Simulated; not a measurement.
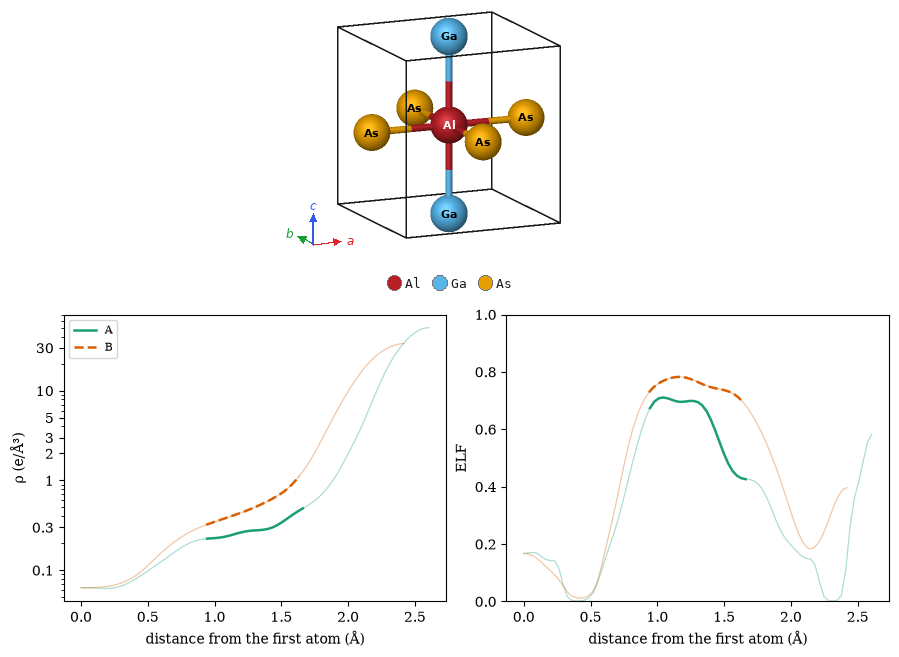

AlGaAs2. Valence charge density (pseudo) and electron localisation function along straight lines between neighbouring atoms. Thin, pale parts lie inside the atomic spheres. The structure is drawn too.

Space group P4/mmm; a structure generated by program, which may or may not match a known phase.

All numbers below come from DFT PBE, scalar-relativistic, plane waves, PAW.

Core electrons are frozen (PAW), and the valence fields are smoothed inside the atomic spheres.

Input

```
crystal:
  lattice:
    - [4.8490641212, 0.0, 0.0]
    - [0.0, 4.8490641212, 0.0]
    - [0.0, 0.0, 5.1199540819]
  atoms:
    - { symbol: Al, position: [0.5, 0.5, 0.5] }
    - { symbol: Ga, position: [0.5, 0.5, 0.0] }
    - { symbol: As, position: [0.5, 0.0, 0.5] }
    - { symbol: As, position: [0.0, 0.5, 0.5] }
basis:
  ecutwfc: 420
kpoints:
  mp_grid: { grid: [10, 10, 10] }
hamiltonian:
  xc: pbe
scf:
  occupations: { method: gaussian, width: 0.1 }
output:
  forces: true
  stress: true
  eigenvalues: true
  write_density: true
  write_potential: true
  elf: true
  volumetric_format: npy
relax:
  adjacent_minimum: "off"
  f_tol: 0.01
  max_steps: 80
  cell: { stress_tol: 0.05 }
```

Command:

```sh
dft run input.yaml --threads 1 --pin off --max-ram 2560MiB --backend cpu --events-out ev --progress --plain --runs-dir out
```

Below, planes, directions and counts refer to the conventional cell (a = 4.84 Å, b = 4.84 Å, c = 5.21 Å, α = 90.00°, β = 90.00°, γ = 90.00°).

The fields are those of the run's last geometry, not of the input's.

> Which curve belongs to which contact (Al–As and Al–Ga)? The first atom named is at distance zero.

Curve A: Al–Ga (2.61 Å): ρ is about 0.28 e/Å³ halfway; the ELF peaks at about 0.70 between the atoms. Curve B: Al–As (2.42 Å): ρ at the midpoint is about 0.44 e/Å³; the ELF peaks at about 0.80 between the atoms.

The PBE cell relaxation behind this (4 atoms in its input) took 59 s of wall time on one thread of Intel Xeon Platinum 8559C (Emerald Rapids), with a peak memory of 0.68 GiB. The host was shared with other jobs. The program was a development build.
